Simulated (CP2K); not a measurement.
Single-point calculation, with input and output: PtSe₂

- system: PtSe₂ (Fm-3m, 3 atoms in the cell)
- method: with the settings of its input (CP2K 2026.2)

The structure was built on a prototype by a generator. The geometry comes from this level: r2SCAN. It belongs to a series of runs on one base structure; here: CUTOFF = 120.

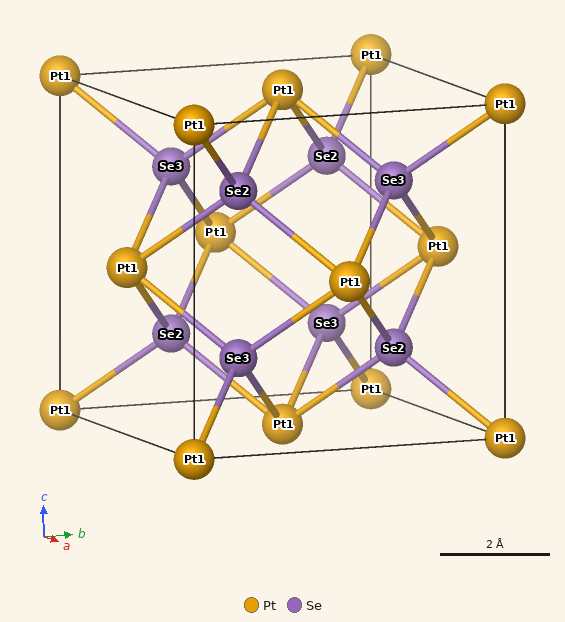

*The input geometry (ball-and-stick view of the cell 4 times as large as that of the calculation, set on its symmetry axes, seen slightly off an axis; atoms are numbered from 1 in the order of the input).*

Near neighbours in the crystal (not all of them lie inside the picture): Pt has 8 Se at 2.71 Å; Se has 4 Pt at 2.71 Å.

Input file:
```
&GLOBAL
 PROJECT run
 RUN_TYPE ENERGY_FORCE
 PRINT_LEVEL LOW
&END GLOBAL
&FORCE_EVAL
 METHOD QS
 STRESS_TENSOR ANALYTICAL
 &DFT
  BASIS_SET_FILE_NAME BASIS_MOLOPT
  POTENTIAL_FILE_NAME GTH_POTENTIALS
  &QS
   EXTRAPOLATION USE_GUESS
  &END QS
  &MGRID
   CUTOFF 120
   REL_CUTOFF 50
  &END MGRID
  &XC
   &XC_FUNCTIONAL PBE
   &END XC_FUNCTIONAL
  &END XC
  &KPOINTS
   SCHEME MONKHORST-PACK 5 5 5
   SYMMETRY F
   FULL_GRID F
  &END KPOINTS
  &SCF
   ADDED_MOS 9
   EPS_SCF 1e-6
   MAX_SCF 80
   &DIAGONALIZATION
   &END DIAGONALIZATION
   &MIXING
    METHOD BROYDEN_MIXING
    ALPHA 0.3
   &END MIXING
   &SMEAR
    METHOD FERMI_DIRAC
    ELECTRONIC_TEMPERATURE [K] 232
   &END SMEAR
   &PRINT
    &ITERATION_INFO
    &END ITERATION_INFO
   &END PRINT
  &END SCF
  &PRINT
   &BAND_STRUCTURE
    FILE_NAME bands.bs
    ADDED_MOS 6
    &KPOINT_SET
     UNITS B_VECTOR
     SPECIAL_POINT 0.00000000 0.00000000 0.00000000
     NPOINTS 0
    &END KPOINT_SET
    &KPOINT_SET
     UNITS B_VECTOR
     SPECIAL_POINT 0.50000000 0.00000000 0.50000000
     NPOINTS 0
    &END KPOINT_SET
    &KPOINT_SET
     UNITS B_VECTOR
     SPECIAL_POINT 0.62500000 0.25000000 0.62500000
     NPOINTS 0
    &END KPOINT_SET
    &KPOINT_SET
     UNITS B_VECTOR
     SPECIAL_POINT 0.37500000 0.37500000 0.75000000
     NPOINTS 0
    &END KPOINT_SET
    &KPOINT_SET
     UNITS B_VECTOR
     SPECIAL_POINT 0.50000000 0.50000000 0.50000000
     NPOINTS 0
    &END KPOINT_SET
    &KPOINT_SET
     UNITS B_VECTOR
     SPECIAL_POINT 0.50000000 0.25000000 0.75000000
     NPOINTS 0
    &END KPOINT_SET
    &KPOINT_SET
     UNITS B_VECTOR
     SPECIAL_POINT 0.10000000 0.00000000 0.10000000
     NPOINTS 0
    &END KPOINT_SET
   &END BAND_STRUCTURE
  &END PRINT
 &END DFT
 &SUBSYS
  &CELL
   A 4.42775528 0.00000000 0.00000000
   B 2.21387764 3.83454855 0.00000000
   C 2.21387764 1.27818285 3.61524704
  &END CELL
  &COORD
   SCALED
   Pt -0.00000000 0.00000000 0.00000000
   Se 0.25000000 0.25000000 0.25000000
   Se 0.75000000 0.75000000 0.75000000
  &END COORD
  &KIND Pt
   BASIS_SET SZV-MOLOPT-SR-GTH
   POTENTIAL GTH-PBE
  &END KIND
  &KIND Se
   BASIS_SET SZV-MOLOPT-SR-GTH
   POTENTIAL GTH-PBE
  &END KIND
 &END SUBSYS
 &PRINT
  &STRESS_TENSOR
  &END STRESS_TENSOR
  &FORCES
  &END FORCES
 &END PRINT
&END FORCE_EVAL
```

Machine: 2 threads of Arm Neoverse V2, 24 GiB of memory available, shared host.

Launched with:
```bash
cp2k.psmp -i run.inp
```

What the program printed:
```
q7x9xt

 CP2K| version string:                                       CP2K version 2026.2
 CP2K|            -lib tblite libvori libbqb
 CP2K| Input file name                                                   run.inp

 GLOBAL| Force Environment number                                              1
 GLOBAL| Cholesky decomposition library                                ScaLAPACK
 GLOBAL| Direct generalized diagonalization requested                          F
 GLOBAL| Matrix multiplication library                                 ScaLAPACK

 GENERATE|  Preliminary Number of Bonds generated:                             0
 GENERATE|  Achieved consistency in connectivity generation.

 *******************************************************************************
 *******************************************************************************
 **                                                                           **
 **     #####                         ##              ##                      **
 **    ##   ##            ##          ##              ##                      **
 **   ##     ##                       ##            ######                    **
 **   ##     ##  ##   ##  ##   #####  ##  ##   ####   ##    #####    #####    **
 **   ##     ##  ##   ##  ##  ##      ## ##   ##      ##   ##   ##  ##   ##   **
 **   ##  ## ##  ##   ##  ##  ##      ####     ###    ##   ######   ######    **
 **    ##  ###   ##   ##  ##  ##      ## ##      ##   ##   ##       ##        **
 **     #######   #####   ##   #####  ##  ##  ####    ##    #####   ##        **
 **           ##                                                    ##        **
 **                                                                           **
 **                                                ... make the atoms dance   **
 **                                                                           **
 **                      J. Chem. Phys. 152, 194103 (2020)                    **
 **                                                                           **
 *******************************************************************************

 *** available. The full set of unoccupied MOs will be used. Use           ***
 *** 'ADDED_MOS -1' to always use all available MOs and to get rid of this ***
 *** warning.                                                              ***

 TOTAL NUMBERS AND MAXIMUM NUMBERS

  Total number of            - Atomic kinds:                                   2
                             - Atoms:                                          3
                             - Shell sets:                                     3
                             - Shells:                                         8
                             - Primitive Cartesian functions:                 14
                             - Cartesian basis functions:                     19
                             - Spherical basis functions:                     18

  Maximum angular momentum of- Orbital basis functions:                        2
                             - Local part of the GTH pseudopotential:          2
                             - Non-local part of the GTH pseudopotential:      5

 SCF PARAMETERS         Density guess:                                    ATOMIC
                        --------------------------------------------------------
                        max_scf:                                              80
                        max_scf_history:                                       0
                        max_diis:                                              4
                        --------------------------------------------------------
                        eps_scf:                                        1.00E-06
                        eps_scf_history:                                0.00E+00
                        eps_diis:                                       1.00E-01
                        eps_eigval:                                     1.00E-05
                        --------------------------------------------------------
                        level_shift [a.u.]:                             0.000000
                        added MOs                                         3    0
                        --------------------------------------------------------
                        Mixing method:                            BROYDEN_MIXING
                                                charge density mixing in g-space
                        --------------------------------------------------------
                        Smear method:                                FERMI_DIRAC
                        Electronic temperature [K]:                        232.0
                        Electronic temperature [a.u.]:                  7.35E-04
                        Accuracy threshold:                             1.00E-10
                        --------------------------------------------------------
                        No outer SCF

 Extrapolation method: initial_guess

 Number of electrons:                                                         30
 Number of occupied orbitals:                                                 15
 Number of molecular orbitals:                                                18

 Number of orbital functions:                                                 18
 Number of independent orbital functions:                                     18

 SCF WAVEFUNCTION OPTIMIZATION

  ------------------------------------------------------------------------------
     1 NoMix/Diag. 0.30E+00    0.1     0.44806900      -139.2099054532 -1.39E+02
     2 Broy./Diag. 0.30E+00    0.2     0.30341331      -139.8294816688 -6.20E-01
     3 Broy./Diag. 0.30E+00    0.2     0.04259207      -138.5934260893  1.24E+00
     4 Broy./Diag. 0.30E+00    0.2     0.02846431      -138.8782887859 -2.85E-01
     5 Broy./Diag. 0.30E+00    0.2     0.02380034      -138.7896960724  8.86E-02
     6 Broy./Diag. 0.30E+00    0.2     0.00335542      -138.8929608747 -1.03E-01
     7 Broy./Diag. 0.30E+00    0.2     0.00091397      -138.8828488711  1.01E-02
     8 Broy./Diag. 0.30E+00    0.2     0.00047135      -138.8870279927 -4.18E-03
     9 Broy./Diag. 0.30E+00    0.2     0.00001560      -138.8849194170  2.11E-03
    10 Broy./Diag. 0.30E+00    0.2     0.00000253      -138.8848773479  4.21E-05
    11 Broy./Diag. 0.30E+00    0.2     0.00000093      -138.8848561349  2.12E-05

  *** SCF run converged in    11 steps ***

  Electronic density on regular grids:        -29.9999999935        0.0000000065
  Core density on regular grids:               29.9999999967       -0.0000000033
  Total charge density on r-space grids:        0.0000000032
  Total charge density g-space grids:           0.0000000032

  Overlap energy of the core charge distribution:               0.00000000012269
  Self energy of the core charge distribution:               -222.62257214343231
  Core Hamiltonian energy:                                     50.98796371537011
  Hartree energy:                                              48.81586733023337
  Exchange-correlation energy:                                -16.06579694132546
  Electronic entropic energy:                                  -0.00031809597613
  Fermi energy:                                                 0.35649523661969

  Total energy:                                              -138.88485613493924
  Total energy (extrapolated to T->0):                       -138.88469708695118

 KPOINTS| Band Structure Calculation
 KPOINTS| Number of k-point sets                                               7
 KPOINTS| Number of added MOs/bands                                            6
 KPOINTS| Number of k-points in set    1                                       1
 KPOINTS| In units of b-vector [2pi/Bohr]
 KPOINTS| Special point     1 not specifi     0.000000     0.000000     0.000000
 KPOINTS| Time for k-point line                                            0.001
 KPOINTS| Number of k-points in set    2                                       1
 KPOINTS| In units of b-vector [2pi/Bohr]
 KPOINTS| Special point     1 not specifi     0.500000     0.000000     0.500000
 KPOINTS| Time for k-point line                                            0.001
 KPOINTS| Number of k-points in set    3                                       1
 KPOINTS| In units of b-vector [2pi/Bohr]
 KPOINTS| Special point     1 not specifi     0.625000     0.250000     0.625000
 KPOINTS| Time for k-point line                                            0.001
 KPOINTS| Number of k-points in set    4                                       1
 KPOINTS| In units of b-vector [2pi/Bohr]
 KPOINTS| Special point     1 not specifi     0.375000     0.375000     0.750000
 KPOINTS| Time for k-point line                                            0.001
 KPOINTS| Number of k-points in set    5                                       1
 KPOINTS| In units of b-vector [2pi/Bohr]
 KPOINTS| Special point     1 not specifi     0.500000     0.500000     0.500000
 KPOINTS| Time for k-point line                                            0.001
 KPOINTS| Number of k-points in set    6                                       1
 KPOINTS| In units of b-vector [2pi/Bohr]
 KPOINTS| Special point     1 not specifi     0.500000     0.250000     0.750000
 KPOINTS| Time for k-point line                                            0.001
 KPOINTS| Number of k-points in set    7                                       1
 KPOINTS| In units of b-vector [2pi/Bohr]
 KPOINTS| Special point     1 not specifi     0.100000     0.000000     0.100000
 KPOINTS| Time for k-point line                                            0.001

 ENERGY| Total FORCE_EVAL ( QS ) energy [hartree]           -138.884851958924230

 FORCES| Atomic forces [hartree/bohr]
 FORCES|   Atom     x               y               z               |f|
 FORCES|      1  1.87543673E-11 -5.63618361E-08  1.21701504E-07   1.34119026E-07
 FORCES|      2  1.16974279E-04  6.75560419E-05  4.77096015E-05   1.43258532E-04
 FORCES|      3 -1.16974290E-04 -6.74996376E-05 -4.78313617E-05   1.43272554E-04
 FORCES| Sum     7.55548257E-12  4.24586280E-11 -5.86246247E-11
 FORCES| Total atomic force                                       7.27782044E-11

 STRESS| Analytical stress tensor [bar]
 STRESS|                        x                   y                   z
 STRESS|      x        1.87687143807E+05   1.28671880010E+03   9.09847076297E+02
 STRESS|      y        1.28671880010E+03   1.86200945632E+05   5.24705231884E+02
 STRESS|      z        9.09847076297E+02   5.24705231884E+02   1.85830002355E+05
 STRESS| 1/3 Trace                                             1.86572697265E+05
 STRESS| Determinant                                           6.49378614965E+15

 STRESS| Eigenvectors and eigenvalues of the analytical stress tensor [bar]
 STRESS|                        1                   2                   3
 STRESS| Eigenvalues   1.85457935488E+05   1.85458954209E+05   1.88801202098E+05
 STRESS|      x          -0.576992019451     -0.017458131216      0.816563177681
 STRESS|      y           0.683872123683     -0.556931468884      0.471323941059
 STRESS|      z           0.446541294774      0.830374947009      0.333284142198
```

Summary:

- outcome: converged
- space group (tolerance 0.01 Å): Fm-3m (225)
- electrons treated: 30
- free energy: −3779.2493 eV
- band gap: none (metallic)
- pressure: 18.66 GPa
- largest force (length of the vector): 0.007 eV/Å
- wall time: 2.5 s (CPU time 4.5 s)
- peak memory: 0.16 GiB

Settings chosen away from the usual ones: CUTOFF = 120. Spin–orbit coupling is left out, which matters for Pt. The cell is under a pressure of 18.7 GPa at this level, so it is not at its equilibrium volume.
